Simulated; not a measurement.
System: CdBr₂, space group R-3m, 3 atoms in the primitive cell, relaxed with r2SCAN+rVV10; a = 3.982 Å, c = 18.851 Å (hexagonal axes). Starting point: HSE06, built-in PAW set, no spin polarisation, no spin-orbit coupling, 4×4×4 k mesh, 420 eV cutoff, fixed occupations. Many-body step: G0W0 with empty bands 324, screening cutoff 140 eV and frequency treatment contour deformation.

In HSE06 the smallest gap over these k points is 4.06 eV, with direct gaps of 4.21 eV at Γ, 4.68 eV at F and 5.39 eV at Z.

**What does G0W0 give?**

Over the k points that were corrected, the smallest gap goes from 4.06 eV in HSE06 (F to Γ) to 5.06 eV in G0W0 (Z to Γ), a change of +1.00 eV (+24 %). Counted from the valence top, the lowest empty level moves by +1.00 eV at Γ, +1.03 eV at F and +1.09 eV at Z; over the 13 points that were corrected the shifts run from +1.00 to +1.14 eV: a spread of 0.14 eV on a mean of 1.09 eV, so one scissor shift describes this level well. Only two empty levels a point were corrected, so a higher one could drop under them. The quasiparticle weight (renormalisation factor) lies between 0.80 and 0.84 for the top filled and first empty levels.

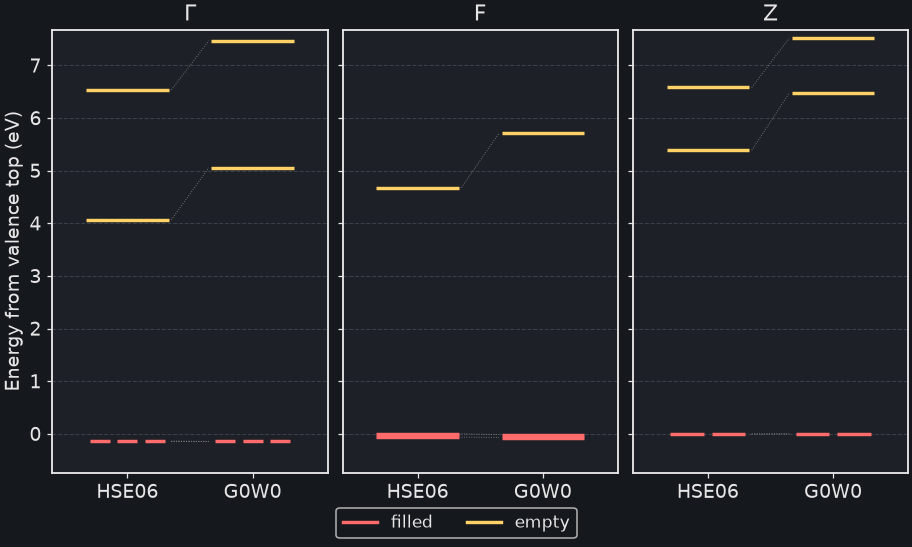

Levels at Γ, F and Z in HSE06 and in G0W0, each set counted from its own valence top. Degenerate partners of corrected states are drawn at the same energy. In reduced coordinates of the cell that was run, F is (0.5, 0.5, 0) and Z is (0.5, 0.5, 0.5).

| k point | HSE06 direct gap (eV) | G0W0 direct gap (eV) |
| --- | --- | --- |
| Γ | 4.21 | 5.20 |
| F | 4.68 | 5.73 |
| Z | 5.39 | 6.48 |

The k mesh is coarse (spacing up to 0.46 Å⁻¹), so the values aren't converged, least of all with exact exchange. The filled d shell of Cd makes GW gaps converge slowly, so they lie under their value at the basis limit. Spin-orbit coupling is left out, which matters for Br. The PAW data sets were made with another functional. The cell was built by a generator and needn't be a form met in nature. Bands, cutoffs and mesh are finite, so these values aren't at the basis limit.

The run behind this (3 atoms in its input) took 14 min (wall time) on 2 threads of Intel Xeon at 2.5 GHz (Skylake/Cascade Lake), with a peak memory of 1.6 GiB. Command: `dft run input.yaml --threads 2 --pin off --max-ram 3686MiB --backend cpu --events-out ev --progress --plain --runs-dir out`. The host was shared with other jobs. The program was a development build.
